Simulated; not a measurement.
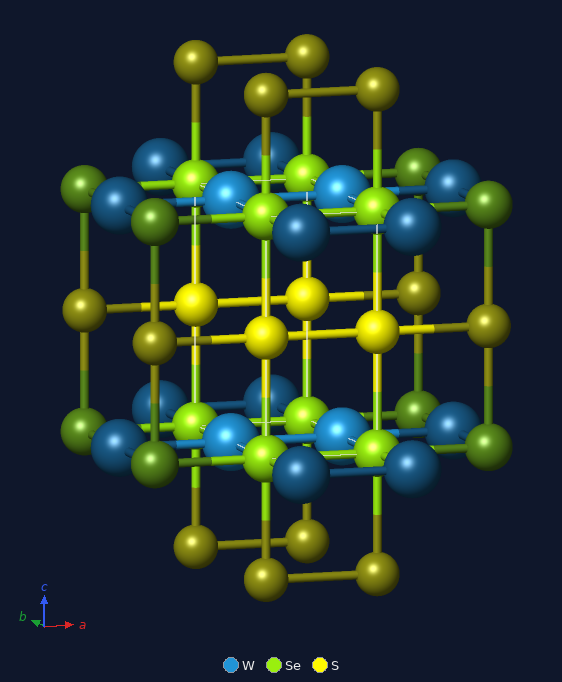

Crystal structure, ball-and-stick style, seen slightly off an axis. Atoms at the boundary of the conventional unit cell (the box) are drawn once for each face, edge or corner they touch. Atoms outside the box are added where they are bonded to one inside, in fainter colours. Cell: a = 2.59 Å, b = 4.93 Å, c = 5.42 Å, α = 90.00°, β = 90.00°, γ = 90.00°.

It goes back to a random cell made by a generator, so it need not be a real form of the compound. Earlier steps of the study may have refined or changed the cell and positions. The program was used for an electronic-structure calculation on it.

Q: Describe the arrangement of the atoms.

A: The solid is WSeS. Space group: Pmmm (No. 47). Lattice: primitive orthorhombic. In the cell are 1 W, 1 Se, 1 S, which makes 1 formula unit. W bonds to two W and two Se in a square planar arrangement (about 2.6 Å to W, 2.5 Å to Se). Se is coordinated by two W, two Se and two S in a distorted octahedral arrangement (about 2.5 Å to W, 2.6 Å to Se, 2.7 Å to S). S is coordinated by two Se and two S in a square planar arrangement (about 2.7 Å to Se, 2.6 Å to S). The bonds build a three-dimensional framework.

All computed values are from DFT PBE, scalar-relativistic, plane waves, PAW. Settings: a kinetic-energy cutoff of 420 eV, k-grid 18×10×8, Gaussian smearing of 0.1 eV, no spin polarisation.

Q: What is the band gap, if any?

A: No gap: in this calculation bands cross the Fermi level.

Q: How charged are the atoms, by the Bader scheme?

A: W +0.55 e; Se -0.27 e; S -0.28 e.

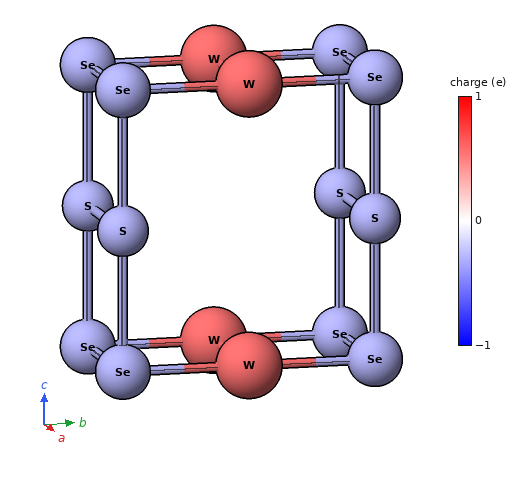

The atoms coloured by those charges. The run's cell of 3 atoms is drawn.

Q: Has the structure come to rest?

A: Yes. All forces vanish to within 0.01 eV/Å. The pressure is 0.0 GPa, close to zero.

Timing: the PBE single point behind this (3 atoms in its input) took 44 s of wall time on one thread of AMD EPYC 9R45 (Zen 5), with a peak memory of 0.85 GiB. Command: `dft run input.yaml --threads 1 --pin off --max-ram 2560MiB --backend cpu --events-out ev --progress --plain --runs-dir out`. The host was shared, and the program was a development build.
